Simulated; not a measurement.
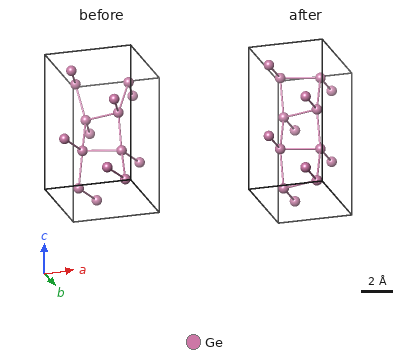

The structure of a crystal of Ge (a generated structure, set up in Ccce) before (left) and after (right) a relaxation, at one scale.

The picture is a ball-and-stick view of the conventional cell (2 times the calculation's cell), seen from a free direction. Lengths and directions refer to the drawn axes.

These are results of an electronic-structure code, DFT PBE, scalar-relativistic, plane waves, PAW, not measurements.

Input file:
```yaml
crystal:
  lattice:
    - [2.9935514221, -3.1924897791, 0.0]
    - [2.9935514221, 3.1924897791, 0.0]
    - [0.0, 0.0, 9.6117656526]
  atoms:
    - { symbol: Ge, position: [0.7650370879, 0.6535285127, 0.8729098937] }
    - { symbol: Ge, position: [0.3464714873, 0.2349629121, 0.1270901063] }
    - { symbol: Ge, position: [0.8464714873, 0.7349629121, 0.3729098937] }
    - { symbol: Ge, position: [0.2650370879, 0.1535285127, 0.6270901063] }
    - { symbol: Ge, position: [0.1535285127, 0.2650370879, 0.3729098937] }
    - { symbol: Ge, position: [0.7349629121, 0.8464714873, 0.6270901063] }
    - { symbol: Ge, position: [0.2349629121, 0.3464714873, 0.8729098937] }
    - { symbol: Ge, position: [0.6535285127, 0.7650370879, 0.1270901063] }
basis:
  ecutwfc: 420
kpoints:
  mp_grid: { grid: [8, 8, 4] }
hamiltonian:
  xc: pbe
scf:
  occupations: { method: gaussian, width: 0.1 }
output:
  forces: true
  stress: true
  eigenvalues: true
  write_density: true
  write_potential: true
  elf: true
  volumetric_format: npy
relax:
  adjacent_minimum: "off"
  f_tol: 0.01
  max_steps: 80
  cell: { stress_tol: 0.05 }
```

Run as
```bash
dft run input.yaml --threads 1 --pin off --max-ram 2560MiB --backend cpu --events-out ev --progress --plain --runs-dir out
```

Question: Describe what moved and what it gained.

Answer: The largest moves relative to the cell, 0.21 Å, are those of 8 atoms (Ge1, Ge2, Ge3, Ge4 and others). Ge1 goes roughly along +a. Cell: a 5.987 → 5.124 Å (−14.4 %), b 6.385 → 6.595 Å (+3.3 %), c 9.612 → 10.127 Å (+5.4 %). Volume −6.9 %. Among the contacts that change: Ge1–Ge7 3.553 → 2.676 Å, Ge1–Ge6 2.515 → 2.647 Å, Ge1–Ge8 2.545 → 2.647 Å, Ge1–Ge7 (another image) 2.605 → 2.676 Å. New near contacts form: Ge1–Ge7 (3.55 → 2.68 Å), Ge2–Ge8 (3.55 → 2.68 Å), Ge3–Ge5 (3.55 → 2.68 Å), Ge4–Ge6 (3.55 → 2.68 Å). Bond angles that change, for instance: Ge6–Ge4–Ge7 96.3° → 85.2°, Ge6–Ge4–Ge6 117.0° → 106.8°, Ge6–Ge4–Ge7 103.9° → 107.0°. The space group (tolerance 0.01 Å) goes from Ccce (No. 68) to Fmmm (No. 69). After 7 accepted moves (11 points after the start) the energy has fallen by 81.9 meV per atom. The largest force component goes from 0.076 to 0.00044 eV/Å. The pressure goes from 0.05 to 0.00 GPa. The line search rejected the trial steps at points 4, 5 of the run, counted from 0. At 2 points the geometry stayed and the basis and grid were re-selected for the new cell (energy shift of 0.2 meV per atom at most each time).

Cost: the PBE cell relaxation behind this (8 atoms in its input) took 9.8 min on one thread of Arm Neoverse V1, with a peak memory of 0.78 GiB. The host was shared with other jobs. The program was a development build.
